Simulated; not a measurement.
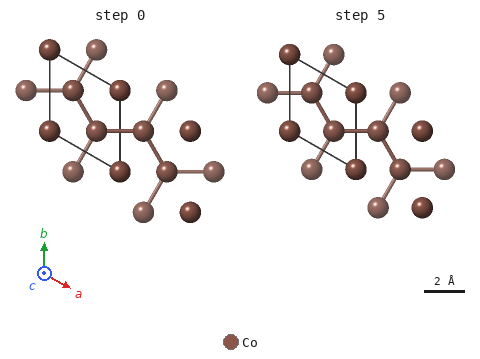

The structure of crystalline Co (built on the omega_191 type) (coarse preliminary run) before (left) and after (right) a relaxation, at one scale.

A ball-and-stick model of the cell of the calculation, repeated 2 × 1 × 1 with one cell outlined, seen along the c axis.

Case: omega type (P6/mmm, No. 191).

All numbers below come from DFT PBEsol, scalar-relativistic, plane waves, PAW.

Input
```yaml
crystal:
  lattice:
    - [4.1443119443, 0.0, 0.0]
    - [-2.0721559722, 3.589079425, 0.0]
    - [0.0, 0.0, 2.5406434094]
  atoms:
    - { symbol: Co, position: [0.0, 0.0, 0.0], spin: 1.96 }
    - { symbol: Co, position: [0.3333333333, 0.6666666667, 0.5], spin: 2.01 }
    - { symbol: Co, position: [0.6666666667, 0.3333333333, 0.5], spin: 2.01 }
basis:
  ecutwfc: 420
kpoints:
  mp_grid: { grid: [6, 6, 6] }
hamiltonian:
  xc: pbesol
scf:
  occupations: { method: gaussian, width: 0.1 }
  lower_state_search: "off"
output:
  forces: true
  stress: true
  eigenvalues: true
  populations: true
magnetization:
  spin_polarized: true
relax:
  adjacent_minimum: "off"
  f_tol: 0.04
  max_steps: 70
  cell: { stress_tol: 0.4 }
```

Summarise the run.

No atom moves by more than 0.005 Å relative to the cell. The drawn cell changes as follows: a = b 4.144 → 3.907 Å (−5.7 %), c 2.541 → 2.401 Å (−5.5 %); the volume changes by −16.0 %. Among the contacts that change: Co1–Co1 2.541 → 2.401 Å, Co2–Co3 2.393 → 2.256 Å. The space group stays P6/mmm (No. 191). The energy falls by 203 meV per atom in 4 accepted moves (5 points after the start). All forces vanish by symmetry, so only the cell relaxes. The pressure goes from −27.31 to −0.04 GPa. At 1 point the geometry stayed and the basis and grid were re-selected for the new cell (energy shift of 1.6 meV per atom at most each time). The run took about 40 core-seconds on a shared host.

Limits of the set-up: the k-point mesh may be coarse for a cell with partly filled bands.
